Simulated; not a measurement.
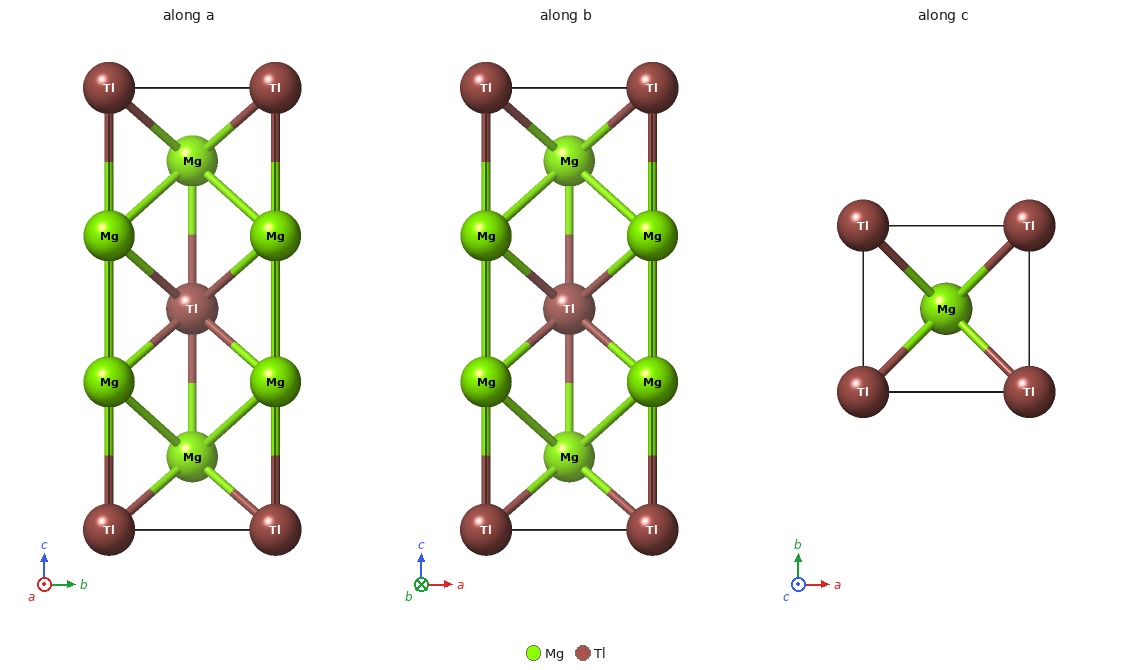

The crystal in a ball-and-stick representation, seen along the a axis, along the b axis and along the c axis. Thin lines show the conventional unit cell, with boundary atoms drawn in all their periodic places.

Lattice: a = 3.80 Å, b = 3.80 Å, c = 10.10 Å, α = 90.00°, β = 90.00°, γ = 90.00°.

The composition is Mg$_{2}$Tl.

To which lattice type does it belong?

Answer. Body-centred tetragonal.

What space-group symmetry does the structure have?

Answer. I4/mmm (No. 139), with Mg on 4e and Tl on 2a.

How many neighbours does Tl have, and of what kind?

Answer. Each Tl has ten Mg at about 3.2 to 3.4 Å.

Does the bonding give isolated units, chains, sheets or a framework?

Answer. The bonds build a three-dimensional framework.

Provenance: a textbook structure type filled with these elements (whether it is the usual form wasn't checked). Relaxation method: DFT PBE, scalar-relativistic, plane waves, PAW.

Cost: the PBE cell relaxation behind this (3 atoms in its input) took 86 s of wall time on one thread of Arm Neoverse V1, with a peak memory of 0.82 GiB. The host was shared, so the time is rough. The program was a development build.
